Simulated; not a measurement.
# Geometry relaxation, with input and output: ZnO (part 1 of 2)

System: ZnO (4 atoms in the cell).
Method: DFT PBE, scalar-relativistic, plane waves, PAW, no spin polarisation.

The structure was made by a generator, so it may or may not be a known phase. Figures and captions count atoms from 1; the log counts them from 0 in places.

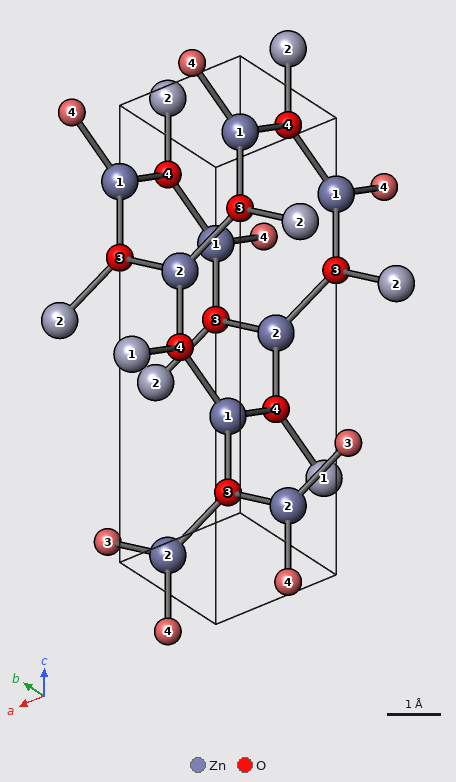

**Figure 1.** The input geometry (ball-and-stick view of the cell 2 times as large as that of the calculation, set on its symmetry axes, seen at an oblique angle; neighbours outside the cell are drawn fainter; atoms are numbered from 1 in the order of the input).

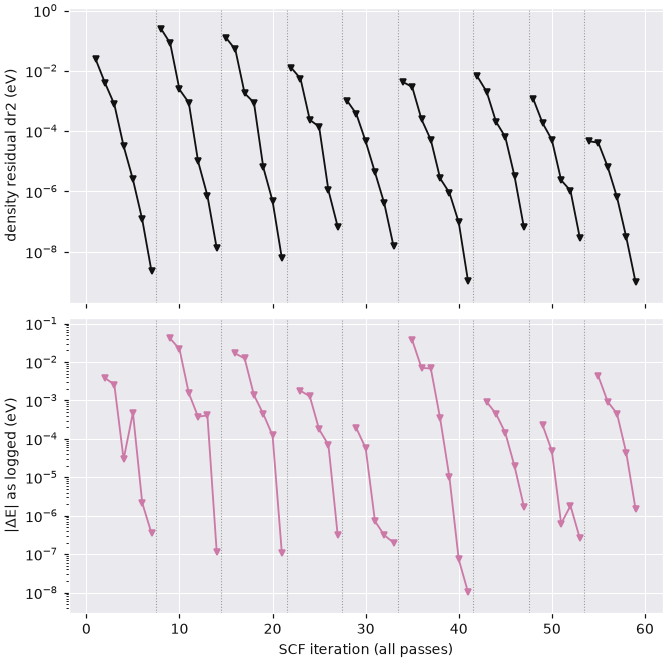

**Figure 2.** Convergence of the self-consistent field: density residual dr2 and size of the energy change against the SCF iteration. The dotted lines part the SCF passes of the relaxation: geometry steps, rejected trials and re-solves on a re-selected basis. The 9 passes take 6 to 8 iterations each, 59 in all.

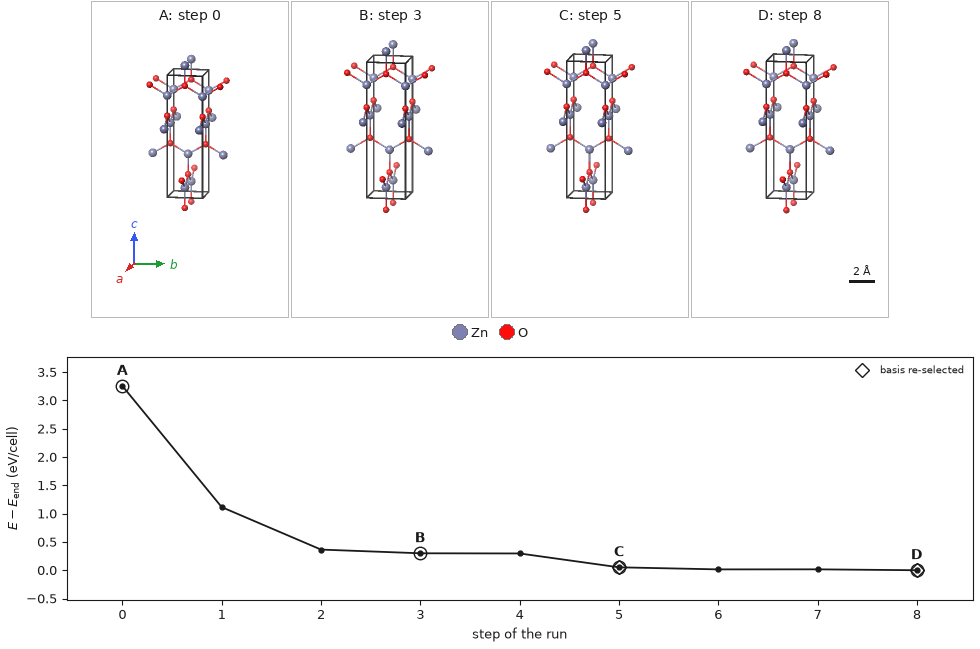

**Figure 3.** Frames of the relaxation (ball-and-stick view of the cell 2 times as large as that of the calculation, set on its symmetry axes, with bonded neighbours outside it, seen slightly off an axis) above the curves, on which the letters mark them (the first geometry is step 0 here and step 1 in the log).

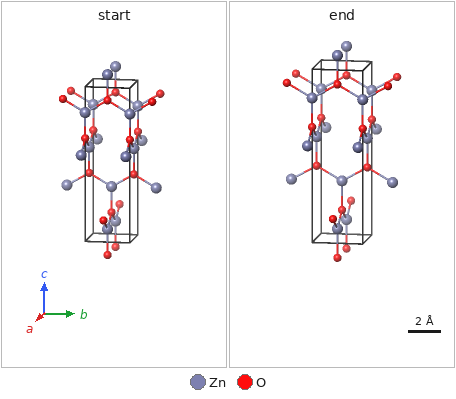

**Figure 4.** Before (left) and after (right) the relaxation, at one scale (ball-and-stick view of the cell 2 times as large as that of the calculation, set on its symmetry axes, with bonded neighbours outside it, seen slightly off an axis). The largest moves relative to the cell, 0.005 Å, are those of Zn1, Zn2, O3 and O4. Largest moves by element: Zn 0.005 Å, O 0.005 Å. Cell: a = b 2.918 → 3.305 Å (+13.3 %), c 10.107 → 11.330 Å (+12.1 %). Volume +43.8 %. Distances before and after: Zn1–O3 1.685 → 1.899 Å. The space group stays I4_1md (No. 109). The energy falls by 3.240 eV per cell of the calculation in 6 geometry steps. The largest force component goes from 0.036 to 0.0043 eV/Å. Pressure: 77.54 GPa at the start and 0.02 GPa at the end. The energy change given includes the shifts at the re-selections in mid-walk, which come without any move. A last SCF at the same geometry on a re-selected plane-wave basis shifts the energy by −15.9 meV per cell of the calculation. (Atoms are counted from 1 in the order of the input.)

The input that produced these results follows, with the program's output.

Input file
```yaml
crystal:
  lattice:
    - [-1.45883021, 1.45883021, 5.05353592]
    - [1.45883021, -1.45883021, 5.05353592]
    - [1.45883021, 1.45883021, -5.05353592]
  atoms:
    - { symbol: Zn, position: [0.83333334, 0.83333334, 0.0] }
    - { symbol: Zn, position: [0.58333334, 0.08333334, 0.5] }
    - { symbol: O, position: [0.66666666, 0.66666666, 0.0] }
    - { symbol: O, position: [0.41666666, 0.91666666, 0.5] }
basis:
  ecutwfc: 420
kpoints:
  mp_grid: { grid: [8, 8, 8] }
hamiltonian:
  xc: pbe
scf:
  occupations: { method: gaussian, width: 0.1 }
  lower_state_search: "off"
output:
  forces: true
  stress: true
  eigenvalues: true
relax:
  adjacent_minimum: "off"
  f_tol: 0.04
  max_steps: 70
  cell: { stress_tol: 0.4 }
```

Command:
```bash
dft run input.yaml --threads 1 --pin off --max-ram 2560MiB --backend cpu --events-out ev --progress --plain --runs-dir out
```

Output
```
basis.fft_grid_basis auto: the FFT boxes are laid along the combinations [[1, 0, 1], [0, 1, 1], [0, 0, 1]] of the cell's own vectors, 2.918, 2.918 and 5.458 Å long. The dense box has 20×20×40 points. Along the cell's own vectors, as sized, it would have 40×40×40, 4.00 times as many. Of the 8 symmetry operations that the crystal satisfies within crystal.symmetry.tolerance (time reversal apart; of a slab, those that keep its plane) the dense box along the cell's own vectors carries 8, and the one as laid loses 6 of those. basis.fft_grid_basis: typed keeps the cell's own vectors: state it where this run's energies or levels are differenced outside the engine with another run's, or held beside a run that keeps those vectors.
Engine: dft, x86_64-unknown-linux-gnu
Pseudopotentials: kind: paw
Pseudopotential: Zn, paw, valence charge 12, recommended cutoff 420 eV (normal), Zn.paw
Pseudopotential: O, paw, valence charge 6, recommended cutoff 420 eV (normal), O.paw
Functional definition: PBE
  parameter kappa = 0.804
  parameter beta = 0.06672455060314922
  exchange = pbe_x(kappa = kappa, mu = beta*pi^2/3)
  correlation = pbe_c(beta = beta)
Crystal: 4 atoms, lattice volume = 43.019 Å³
Basis set: ecut = 420 eV, 853 PW (Γ), FFT grids on a1+a3, a2+a3, a3, exchange–correlation on 40×40×80 points (8 copies of the dense FFT grid, shifted against one another)
Bands: 22, of which v1, the nominal top of the filled ones, is band 18 counted from 1 (17 counted from 0)
Symmetry: 8 space group operations
Space group: I41md (ITA 109), of the structure as read, at distance tolerance 3.5e-5 Å
k-points: 59 of 512 (time reversal used)
Non-local potential: Zn, projectors of the file, l = 0: 2, l = 1: 2, l = 2: 3, l = 3: 1
Non-local potential: O, projectors of the file, l = 0: 2, l = 1: 2, l = 2: 1
PAW form: soft (Blöchl's): semilocal exchange-correlation on the pseudo side does not see the compensation charge
PAW one-centre angular grid: Zn, 590 points (default); XC on 64 Gauss nodes
PAW one-centre angular grid: O, 110 points (default); XC on 64 Gauss nodes
Initial density: superposition of atomic densities (neutral atoms: chi_scale 0, normalization atom), corrected by the library's trained network
Initial wavefunctions: pseudopotential atomic-orbital guess
Functional: x = pbe(κ = 0.804, μ = 0.2195149727645171), c = pbe(β = 0.06672455060314922)
SCF iter   1: F=—  HF=-7769.335661 eV  |F-HF|=—  |Δ(HF+E_count)|=         —  Δρ=9.61e-3  dr2=2.41e-2  ethr=1.77e-3  ⟨swp⟩=5.4  Hψ=6399  notcnv=0
preconditioner: auto → none  [insulator: Δε(μ)=0.748 eV  Ē_g=13.942 eV  σ=0.100 eV  W_gap=1.00  n_scr=12 (ndim 8)  ℏωp=34.0 eV  f_vac=0.044  D(μ)=0.00/eV (n_scr^D=0)  ε∞_Penn≈6.9]
SCF iter   2: F=—  HF=-7769.331832 eV  |F-HF|=—  |Δ(HF+E_count)|=   3.83e-3  Δρ=4.12e-3  dr2=3.98e-3  ethr=6.70e-5  ⟨swp⟩=2.0  Hψ=2949  notcnv=0
SCF iter   3: F=—  HF=-7769.329231 eV  |F-HF|=—  |Δ(HF+E_count)|=   2.60e-3  Δρ=1.85e-3  dr2=7.79e-4  ethr=1.11e-5  ⟨swp⟩=2.0  Hψ=2297  notcnv=0
SCF iter   4: F=—  HF=-7769.329260 eV  |F-HF|=—  |Δ(HF+E_count)|=   2.95e-5  Δρ=4.03e-4  dr2=3.22e-5  ethr=2.16e-6  ⟨swp⟩=2.6  Hψ=2373  notcnv=0
SCF iter   5: F=—  HF=-7769.329743 eV  |F-HF|=—  |Δ(HF+E_count)|=   4.82e-4  Δρ=1.08e-4  dr2=2.51e-6  ethr=8.95e-8  ⟨swp⟩=2.0  Hψ=2360  notcnv=0
SCF iter   6: F=—  HF=-7769.329745 eV  |F-HF|=—  |Δ(HF+E_count)|=   2.16e-6  Δρ=2.50e-5  dr2=1.18e-7  ethr=6.98e-9  ⟨swp⟩=2.0  Hψ=2224  notcnv=0
SCF iter   7: F=-7769.329745 eV  HF=-7769.329745 eV  |F-HF|=5.71e-9  |Δ(HF+E_count)|=   3.48e-7  Δρ=2.88e-6  dr2=2.24e-9  ethr=2.78e-10  ⟨swp⟩=5.2  Hψ=5887  notcnv=0
SCF 1 converged in 7 iterations: F = -7769.329745 eV  dr2 = 2.24e-9
  greatest PAW one-centre occupation: 0.988 electrons in one spin orbital (limit 2), on the Zn atom at site 1 (counted from 0), in its partial waves of l = 2
relax step   1: F+E_penalty+E_count = -7769.32974501 eV  Δ(F+E_penalty+E_count) = +0.000e0 eV  max|allowed force component| = 3.615e-2 eV/Å  Δτ_max = 0.0000 Å  P = +77.540 GPa  Ω = 43.019 Å³  (7 SCF iters, dr2 threshold 1.00e-7 eV, accepted)
Crystal: 4 atoms, lattice volume = 49.580 Å³
Basis set: ecut = 420 eV, 957 PW (Γ), FFT grids on a1+a3, a2+a3, a3, exchange–correlation on 40×40×80 points (8 copies of the dense FFT grid, shifted against one another)
Initial density: handed on by an earlier stage of this run
Initial wavefunctions: those handed on with the density
iter 1 solved again at ethr=7.09e-4 eV; its pass at ethr=3.10e-3 eV (dr2=2.55e-1 eV) is discarded
SCF iter   1: F=—  HF=-7771.531319 eV  |F-HF|=—  |Δ(HF+E_count)|=         —  Δρ=2.45e-2  dr2=2.53e-1  ethr=7.09e-4  ⟨swp⟩=1.0  Hψ=8518  notcnv=0
preconditioner: auto → none  [insulator: Δε(μ)=0.506 eV  Ē_g=12.867 eV  σ=0.100 eV  W_gap=1.00  n_scr=12 (ndim 8)  ℏωp=31.6 eV  f_vac=0.099  D(μ)=0.00/eV (n_scr^D=0)  ε∞_Penn≈7.0]
SCF iter   2: F=—  HF=-7771.490285 eV  |F-HF|=—  |Δ(HF+E_count)|=   4.10e-2  Δρ=1.52e-2  dr2=8.30e-2  ethr=7.04e-4  ⟨swp⟩=2.1  Hψ=2601  notcnv=0
SCF iter   3: F=—  HF=-7771.468452 eV  |F-HF|=—  |Δ(HF+E_count)|=   2.18e-2  Δρ=3.36e-3  dr2=2.41e-3  ethr=2.30e-4  ⟨swp⟩=2.5  Hψ=2627  notcnv=0
SCF iter   4: F=—  HF=-7771.470012 eV  |F-HF|=—  |Δ(HF+E_count)|=   1.56e-3  Δρ=1.53e-3  dr2=8.86e-4  ethr=6.70e-6  ⟨swp⟩=2.0  Hψ=2259  notcnv=0
SCF iter   5: F=—  HF=-7771.469637 eV  |F-HF|=—  |Δ(HF+E_count)|=   3.75e-4  Δρ=1.76e-4  dr2=9.98e-6  ethr=2.46e-6  ⟨swp⟩=2.0  Hψ=2242  notcnv=0
SCF iter   6: F=—  HF=-7771.470049 eV  |F-HF|=—  |Δ(HF+E_count)|=   4.11e-4  Δρ=5.24e-5  dr2=7.31e-7  ethr=2.77e-8  ⟨swp⟩=2.0  Hψ=2353  notcnv=0
SCF iter   7: F=-7771.470048 eV  HF=-7771.470048 eV  |F-HF|=5.38e-10  |Δ(HF+E_count)|=   1.15e-7  Δρ=7.61e-6  dr2=1.33e-8  ethr=1.11e-9  ⟨swp⟩=7.0  Hψ=6557  notcnv=0
SCF 2 converged in 7 iterations: F = -7771.470048 eV  dr2 = 1.33e-8
relax step   2: F+E_penalty+E_count = -7771.47004843 eV  Δ(F+E_penalty+E_count) = -2.140e0 eV  max|allowed force component| = 3.248e-2 eV/Å  Δτ_max = 0.0004 Å  P = +33.060 GPa  Ω = 49.580 Å³  energy of the carried Pulay correction = -2.628e-2 eV  (7 SCF iters, dr2 threshold 4.00e-7 eV, accepted)
Crystal: 4 atoms, lattice volume = 55.826 Å³
Basis set: ecut = 420 eV, 1087 PW (Γ), FFT grids on a1+a3, a2+a3, a3, exchange–correlation on 40×40×80 points (8 copies of the dense FFT grid, shifted against one another)
iter 1 solved again at ethr=3.50e-4 eV; its pass at ethr=3.10e-3 eV (dr2=1.26e-1 eV) is discarded
SCF iter   1: F=—  HF=-7772.248359 eV  |F-HF|=—  |Δ(HF+E_count)|=         —  Δρ=1.62e-2  dr2=1.25e-1  ethr=3.50e-4  ⟨swp⟩=1.0  Hψ=8460  notcnv=0
preconditioner: auto → none  [insulator: Δε(μ)=0.518 eV  Ē_g=12.124 eV  σ=0.100 eV  W_gap=1.00  n_scr=12 (ndim 8)  ℏωp=29.8 eV  f_vac=0.121  D(μ)=0.00/eV (n_scr^D=0)  ε∞_Penn≈7.0]
SCF iter   2: F=—  HF=-7772.231665 eV  |F-HF|=—  |Δ(HF+E_count)|=   1.67e-2  Δρ=1.12e-2  dr2=5.10e-2  ethr=3.46e-4  ⟨swp⟩=2.0  Hψ=2597  notcnv=0
SCF iter   3: F=—  HF=-7772.219280 eV  |F-HF|=—  |Δ(HF+E_count)|=   1.24e-2  Δρ=2.85e-3  dr2=1.80e-3  ethr=1.42e-4  ⟨swp⟩=2.3  Hψ=2424  notcnv=0
SCF iter   4: F=—  HF=-7772.220662 eV  |F-HF|=—  |Δ(HF+E_count)|=   1.38e-3  Δρ=1.48e-3  dr2=8.88e-4  ethr=5.00e-6  ⟨swp⟩=2.0  Hψ=2321  notcnv=0
SCF iter   5: F=—  HF=-7772.220216 eV  |F-HF|=—  |Δ(HF+E_count)|=   4.46e-4  Δρ=1.36e-4  dr2=6.39e-6  ethr=2.47e-6  ⟨swp⟩=2.0  Hψ=2242  notcnv=0
SCF iter   6: F=—  HF=-7772.220339 eV  |F-HF|=—  |Δ(HF+E_count)|=   1.23e-4  Δρ=3.98e-5  dr2=4.83e-7  ethr=1.77e-8  ⟨swp⟩=2.0  Hψ=2347  notcnv=0
SCF iter   7: F=-7772.220339 eV  HF=-7772.220339 eV  |F-HF|=5.79e-9  |Δ(HF+E_count)|=   1.05e-7  Δρ=5.10e-6  dr2=6.10e-9  ethr=1.11e-9  ⟨swp⟩=6.3  Hψ=5930  notcnv=0
SCF 3 converged in 7 iterations: F = -7772.220339 eV  dr2 = 6.10e-9
relax step   3: F+E_penalty+E_count = -7772.22033934 eV  Δ(F+E_penalty+E_count) = -7.503e-1 eV  max|allowed force component| = 1.646e-2 eV/Å  Δτ_max = 0.0002 Å  P = +8.181 GPa  Ω = 55.826 Å³  energy of the carried Pulay correction = -4.804e-2 eV  (7 SCF iters, dr2 threshold 4.00e-7 eV, accepted)
Crystal: 4 atoms, lattice volume = 58.078 Å³
Basis set: ecut = 420 eV, 1127 PW (Γ), FFT grids on a1+a3, a2+a3, a3, exchange–correlation on 40×40×80 points (8 copies of the dense FFT grid, shifted against one another)
iter 1 solved again at ethr=3.59e-5 eV; its pass at ethr=3.10e-3 eV (dr2=1.29e-2 eV) is discarded
SCF iter   1: F=—  HF=-7772.288739 eV  |F-HF|=—  |Δ(HF+E_count)|=         —  Δρ=5.16e-3  dr2=1.27e-2  ethr=3.59e-5  ⟨swp⟩=1.0  Hψ=8021  notcnv=0
preconditioner: auto → none  [insulator: Δε(μ)=0.621 eV  Ē_g=11.923 eV  σ=0.100 eV  W_gap=1.00  n_scr=12 (ndim 8)  ℏωp=29.2 eV  f_vac=0.113  D(μ)=0.00/eV (n_scr^D=0)  ε∞_Penn≈7.0]
SCF iter   2: F=—  HF=-7772.286945 eV  |F-HF|=—  |Δ(HF+E_count)|=   1.79e-3  Δρ=3.69e-3  dr2=5.55e-3  ethr=3.53e-5  ⟨swp⟩=2.0  Hψ=2446  notcnv=0
SCF iter   3: F=—  HF=-7772.285661 eV  |F-HF|=—  |Δ(HF+E_count)|=   1.28e-3  Δρ=1.07e-3  dr2=2.37e-4  ethr=1.54e-5  ⟨swp⟩=2.3  Hψ=2239  notcnv=0
SCF iter   4: F=—  HF=-7772.285838 eV  |F-HF|=—  |Δ(HF+E_count)|=   1.77e-4  Δρ=5.73e-4  dr2=1.41e-4  ethr=6.59e-7  ⟨swp⟩=2.0  Hψ=2318  notcnv=0
SCF iter   5: F=—  HF=-7772.285768 eV  |F-HF|=—  |Δ(HF+E_count)|=   7.00e-5  Δρ=6.22e-5  dr2=1.10e-6  ethr=3.91e-7  ⟨swp⟩=2.0  Hψ=2242  notcnv=0
SCF iter   6: F=-7772.285769 eV  HF=-7772.285769 eV  |F-HF|=1.71e-7  |Δ(HF+E_count)|=   3.08e-7  Δρ=1.28e-5  dr2=6.78e-8  ethr=1.11e-9  ⟨swp⟩=7.0  Hψ=6776  notcnv=0
SCF 4 converged in 6 iterations: F = -7772.285769 eV  dr2 = 6.78e-8
relax step   4: F+E_penalty+E_count = -7772.28576853 eV  Δ(F+E_penalty+E_count) = -6.543e-2 eV  max|allowed force component| = 5.924e-2 eV/Å  Δτ_max = 0.0024 Å  P = +1.173 GPa  Ω = 58.078 Å³  energy of the carried Pulay correction = -5.512e-2 eV  (6 SCF iters, dr2 threshold 4.00e-7 eV, accepted)
Crystal: 4 atoms, lattice volume = 58.347 Å³
Basis set: ecut = 420 eV, 1135 PW (Γ), FFT grids on a1+a3, a2+a3, a3, exchange–correlation on 40×40×80 points (8 copies of the dense FFT grid, shifted against one another)
iter 1 solved again at ethr=2.94e-6 eV; its pass at ethr=3.10e-3 eV (dr2=1.06e-3 eV) is discarded
SCF iter   1: F=—  HF=-7772.289090 eV  |F-HF|=—  |Δ(HF+E_count)|=         —  Δρ=1.81e-3  dr2=1.03e-3  ethr=2.94e-6  ⟨swp⟩=2.0  Hψ=8181  notcnv=0
preconditioner: auto → none  [insulator: Δε(μ)=0.629 eV  Ē_g=11.904 eV  σ=0.100 eV  W_gap=1.00  n_scr=12 (ndim 8)  ℏωp=29.2 eV  f_vac=0.104  D(μ)=0.00/eV (n_scr^D=0)  ε∞_Penn≈7.0]
SCF iter   2: F=—  HF=-7772.288900 eV  |F-HF|=—  |Δ(HF+E_count)|=   1.90e-4  Δρ=1.00e-3  dr2=3.73e-4  ethr=2.87e-6  ⟨swp⟩=2.0  Hψ=2360  notcnv=0
SCF iter   3: F=—  HF=-7772.288843 eV  |F-HF|=—  |Δ(HF+E_count)|=   5.76e-5  Δρ=4.54e-4  dr2=4.60e-5  ethr=1.04e-6  ⟨swp⟩=2.1  Hψ=2298  notcnv=0
SCF iter   4: F=—  HF=-7772.288842 eV  |F-HF|=—  |Δ(HF+E_count)|=   7.23e-7  Δρ=1.36e-4  dr2=4.33e-6  ethr=1.28e-7  ⟨swp⟩=2.0  Hψ=2119  notcnv=0
SCF iter   5: F=—  HF=-7772.288841 eV  |F-HF|=—  |Δ(HF+E_count)|=   3.11e-7  Δρ=4.53e-5  dr2=4.05e-7  ethr=1.20e-8  ⟨swp⟩=2.0  Hψ=2310  notcnv=0
SCF iter   6: F=-7772.288842 eV  HF=-7772.288842 eV  |F-HF|=1.42e-8  |Δ(HF+E_count)|=   1.99e-7  Δρ=8.97e-6  dr2=1.52e-8  ethr=1.11e-9  ⟨swp⟩=5.0  Hψ=5688  notcnv=0
SCF 5 converged in 6 iterations: F = -7772.288842 eV  dr2 = 1.52e-8
relax step   5: F+E_penalty+E_count = -7772.28884170 eV  Δ(F+E_penalty+E_count) = -3.073e-3 eV  max|allowed force component| = 3.802e-2 eV/Å  Δτ_max = 0.0052 Å  P = -0.096 GPa  Ω = 58.347 Å³  energy of the carried Pulay correction = -5.579e-2 eV  (6 SCF iters, dr2 threshold 4.00e-7 eV, accepted)
Basis set: ecut = 420 eV, 1135 PW (Γ), FFT grids on a1+a3, a2+a3, a3, exchange–correlation on 48×48×90 points (8 copies of the dense FFT grid, shifted against one another)
Initial wavefunctions: pseudopotential atomic-orbital guess (no wavefunctions were taken with the density)
iter 1 solved again at ethr=1.31e-5 eV; its pass at ethr=3.10e-3 eV (dr2=4.73e-3 eV) is discarded
```

Cost: the PBE cell relaxation behind this (4 atoms in its input) needed 44 s of wall time on one thread of Intel Xeon Platinum 8488C (Sapphire Rapids), with a peak memory of 0.46 GiB. The host was shared with other jobs. The program was a development build.
